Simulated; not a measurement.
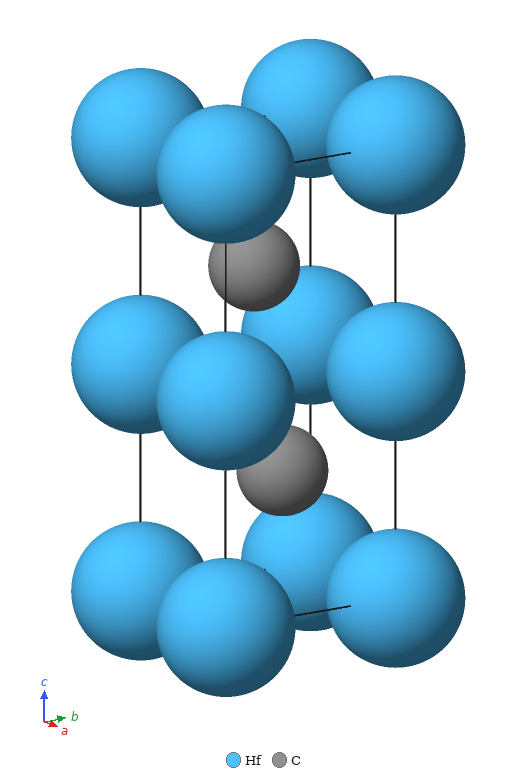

A spheres-only rendering, viewed slightly off an axis. Lines trace the edges of the conventional unit cell.

HfC, nickel arsenide (NiAs) type, space group P6_3/mmc (No. 194), a = 3.266 Å, b = 3.266 Å, c = 5.766 Å, α = 90.00°, β = 90.00°, γ = 120.00°. The cell started as a structure type filled with these elements by a generator (whether the compound takes this form wasn't checked). Earlier steps of the study, as a rule a relaxation of our own, may have changed the cell and positions, so they can lie some per cent off the listed ones. It was run through an electronic-structure code as a DFT input.

This one geometry was computed with an electronic-structure code (DFT, plane waves, PAW) at four levels of theory: LDA, PBE with spin-orbit coupling, PBEsol and r2SCAN.

> Which level gives the highest pressure at this volume, and what does that say about its equilibrium volume?

Highest: PBE with spin-orbit coupling (-0.5 GPa), which points to the largest equilibrium volume. Lowest, with the smallest volume: LDA (-10.9 GPa). Levels within 0.5 GPa of each other can't be told apart.

> How does the band gap change with the level of theory?

All levels give a metal.

> Collect the results in a table.

| level | cutoff (eV) | k-mesh of the run's cell | gap (eV) | pressure (GPa) |
| --- | --- | --- | --- | --- |
| LDA | 420 | 12×12×6 | metal | -10.9 |
| PBE with spin-orbit coupling | 420 | 12×12×6 | metal | -0.5 |
| PBEsol | 420 | 12×12×6 | metal | -6.0 |
| r2SCAN | 500 | 12×12×6 | metal | -1.9 |

Gaps are taken on the k-mesh, the band path or extra points of each run.

Wall time of the runs with 4 atoms in the input: LDA single point, 3.8 s; PBEsol single point, 4.1 s; r2SCAN single point, 12 s; PBE single point with spin-orbit coupling, 36 s. They ran on 2 threads of Arm Neoverse V2. Launch command: `dft run input.yaml --threads 2 --pin off --max-ram 2662MiB --backend cpu --events-out ev --progress --plain --runs-dir out`. This isn't a like-for-like benchmark. The hosts were shared with other jobs. The program was a development build.
